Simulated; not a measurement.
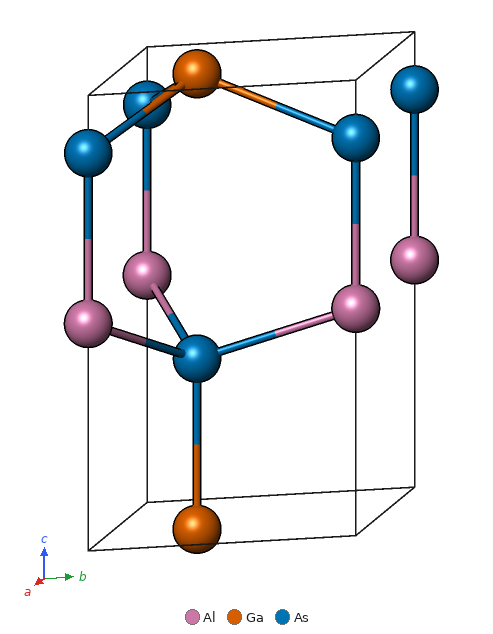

We look at a ball-and-stick model of the crystal slightly off an axis. The edges of the conventional unit cell are marked. Cell: a = 4.05 Å, b = 4.05 Å, c = 6.66 Å, α = 90.00°, β = 90.00°, γ = 120.00°.

The structure was taken from a structure type filled with these elements by a generator (whether the compound takes this form wasn't checked). Earlier steps of the study may have refined or changed the cell and positions. It went into a calculation with the program.

Caption:

Answer. The solid is AlGaAs$_{2}$. It is primitive hexagonal, space group P3m1 (No. 156). Content of the cell: 1 Al, 1 Ga, 2 As (Z = 1). Around each Al lie four As in a tetrahedral arrangement at about 2.5 Å. Ga is linked to four As in a tetrahedral arrangement at about 2.5 Å. As takes two kinds of site: 1c with three Al and one Ga in a tetrahedral arrangement (about 2.5 Å to Al, 2.5 Å to Ga); 1a with three Ga and one Al in a tetrahedral arrangement (about 2.5 Å to Ga, 2.5 Å to Al). The bonds build a three-dimensional framework.

All computed values are from the program, DFT PBE, scalar-relativistic, plane waves, PAW. Settings: an energy cutoff of 420 eV, k-points on a 12×12×4 grid, Gaussian smearing of 0.02 eV, no spin polarisation.

What is the band gap, if any?

Answer. A semiconductor at this level, with a gap of 0.60 eV, direct.

What does a Bader analysis give?

Answer. Al +1.95 e; Ga +0.69 e; As -1.64 to -1.00 e.

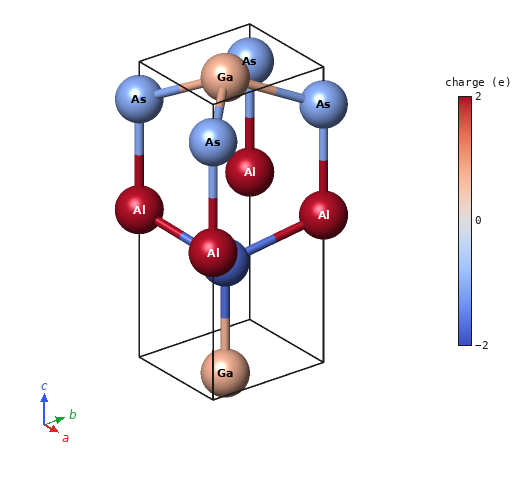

The atoms coloured by those charges. The run's cell of 4 atoms is drawn.

Are forces and stress small enough to call this relaxed?

Answer. Yes. All forces vanish to within 0.01 eV/Å. The pressure is 0.0 GPa, close to zero.

The PBE single point behind this (4 atoms in its input) took 1.9 min (wall time) on one thread of Intel Xeon Platinum 8488C (Sapphire Rapids), with a peak memory of 0.68 GiB. The command was `dft run input.yaml --threads 1 --pin off --max-ram 3072MiB --backend cpu --events-out ev --progress --plain --runs-dir out`. The host was shared with other jobs. The program was a development build.
